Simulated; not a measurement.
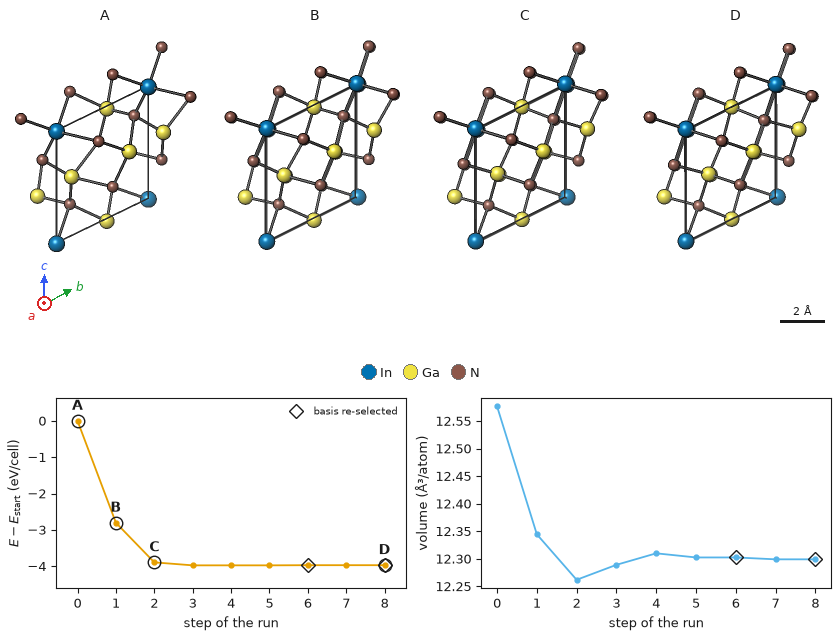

Frames of a relaxation of a crystal of InGa$_{3}$N$_{4}$ (built on the VAg3O4-121 type type), marked on the history of the run. A ball-and-stick model of the cell of the calculation, reduced to other axes, seen along the a axis. Lengths and directions refer to the drawn axes.

Case: shaken.

These are results of DFT, PBEsol, plane waves, PAW, not measurements.

Input
```yaml
crystal:
  lattice:
    - [-2.4141829511, 2.3761650863, 4.6997715829]
    - [2.321103198, -2.2804495315, 4.6048373547]
    - [2.3694963449, 2.2357629252, -4.6516417728]
  atoms:
    - { symbol: In, position: [0.0048922873, -0.0080219788, 0.0064628943] }
    - { symbol: Ga, position: [0.7341769688, 0.290940163, 0.5279977784] }
    - { symbol: Ga, position: [0.5023823595, 0.5239421775, 0.0514009118] }
    - { symbol: Ga, position: [0.2183737868, 0.686306814, 0.3836087384] }
    - { symbol: "N", position: [0.553434446, 0.1803954766, 0.0133403076] }
    - { symbol: "N", position: [0.8447373978, 0.8683651023, 0.4579204553] }
    - { symbol: "N", position: [0.4304541471, 0.4327933846, 0.5766153921] }
    - { symbol: "N", position: [0.1808429778, 0.6452172916, 0.0282401351] }
kpoints:
  mp_grid: { grid: [6, 6, 6] }
hamiltonian:
  xc: pbesol
scf:
  occupations: { method: fermi_dirac, width: 0.05 }
relax:
  f_tol: 0.01
  cell: {}
  max_steps: 120
```

Command:
```bash
dft run input.yaml --threads 4 --pin off --max-ram 4608MiB --backend cpu --events-out ev --progress --plain --runs-dir out
```

What happens along the run?

Answer. The largest move relative to the cell is that of Ga4, 0.44 Å roughly along [−1 2 0]. By element the largest moves are Ga 0.44 Å, N 0.28 Å, In 0.12 Å. The volume changes by −2.2 %, with a 4.612 → 4.625 Å (+0.3 %), b 4.691 → 4.625 Å (−1.4 %), c 5.638 → 5.644 Å (+0.1 %), α 66.0° → 65.8°, β 66.4° → 65.8°, γ 88.9° → 90.0°. Near-neighbour distances that change, for instance: In1–N5 2.500 → 2.132 Å, Ga4–N5 2.315 → 1.964 Å, Ga4–N6 2.267 → 1.964 Å, Ga3–N8 1.707 → 1.948 Å. Bond angles that change, for instance: Ga2–N8–Ga4 91.0° → 112.7°, N5–Ga4–N6 86.1° → 107.7°, N7–Ga4–N8 126.6° → 107.7°. The space group (tolerance 0.01 Å) goes from P1 (No. 1) to I-42m (No. 121). After 6 accepted moves (8 points after the start) the energy has fallen by 3.971 eV per cell of the calculation. The largest force component goes from 5.2 to 0.00028 eV/Å. The pressure goes from 9.67 to 0.00 GPa. The SCF was repeated twice at an unchanged geometry on a basis and grid sized afresh for the cell, which shifted the energy by 4.7 meV per cell of the calculation at most. The run took 2.4 min on 4 threads of Arm Neoverse V1 (shared host), peak memory 0.7 GiB. From step 0 to 1: Ga4 moves most (0.19 Å), volume −1.8 %, energy −2.804 eV per cell of the calculation. From step 1 to 2: Ga4 moves most (0.20 Å), volume −0.7 %, energy −1.089 eV per cell of the calculation. From step 2 to 8: Ga4 moves most (0.05 Å), volume +0.3 %, energy −77.7 meV per cell of the calculation.

| step | E − E(0), meV/atom | largest force component, eV/Å | pressure, GPa | volume, Å³/atom | note |
| --- | --- | --- | --- | --- | --- |
| 0 | 0.00 | 5.2470 | 9.67 | 12.576 |  |
| 1 | -350.50 | 3.3216 | 3.89 | 12.344 |  |
| 2 | -486.66 | 0.7627 | 0.92 | 12.262 |  |
| 3 | -496.95 | 0.0313 | 0.20 | 12.289 |  |
| 4 | -496.93 | 0.0215 | -0.11 | 12.310 |  |
| 5 | -496.96 | 0.0004 | 0.00 | 12.302 |  |
| 6 | -496.38 | 0.0004 | -0.05 | 12.302 | same geometry, new basis |
| 7 | -496.39 | 0.0003 | 0.00 | 12.299 |  |
| 8 | -496.38 | 0.0003 | 0.00 | 12.299 | same geometry, new basis |
